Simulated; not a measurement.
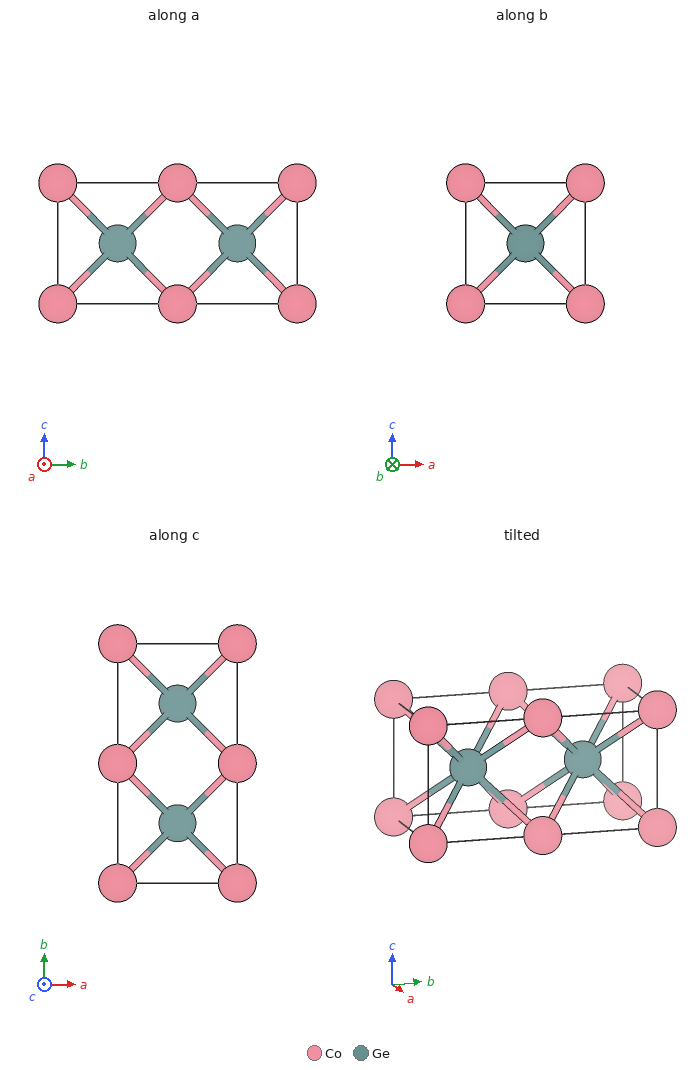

The image is a ball-and-stick drawing of a crystal, viewed along the a axis, along the b axis, along the c axis and slightly off an axis. Atoms at the boundary of the unit cell (the box) are drawn once for each face, edge or corner they touch.

Lattice parameters: a = 2.8617 Å, b = 5.7234 Å, c = 2.8919 Å, α = 90.000°, β = 90.000°, γ = 90.000°.

Q: Record the structure as a CIF in P1 with every atom of the cell.

A:
```cif
data_structure
_symmetry_space_group_name_H-M 'P 1'
_symmetry_Int_Tables_number 1
_cell_length_a 2.8617
_cell_length_b 5.7234
_cell_length_c 2.8919
_cell_angle_alpha 90.000
_cell_angle_beta 90.000
_cell_angle_gamma 90.000
_cell_volume 47.37
loop_
_atom_site_label
_atom_site_type_symbol
_atom_site_fract_x
_atom_site_fract_y
_atom_site_fract_z
_atom_site_occupancy
Co1 Co 0.0000 0.0000 0.0000 1
Ge1 Ge 0.5000 0.2500 0.5000 1
Co2 Co 0.0000 0.5000 0.0000 1
Ge2 Ge 0.5000 0.7500 0.5000 1
```

The structure was taken from a structure type filled with these elements by a generator (whether the compound takes this form wasn't checked). Earlier steps of the study, as a rule a relaxation of our own, may have changed the cell and positions, so they can lie some per cent off the listed ones. It was the input of a calculation with the program.

A run of the PBEsol single point behind this (4 atoms in its input) took 79 s (wall time) on one thread of Intel Xeon at 2.7 GHz, with a peak memory of 0.79 GiB. Command: `dft run input.yaml --threads 1 --pin off --max-ram 2560MiB --backend cpu --events-out ev --progress --plain --runs-dir out`. The host was shared, so the time is rough. The program was a development build.
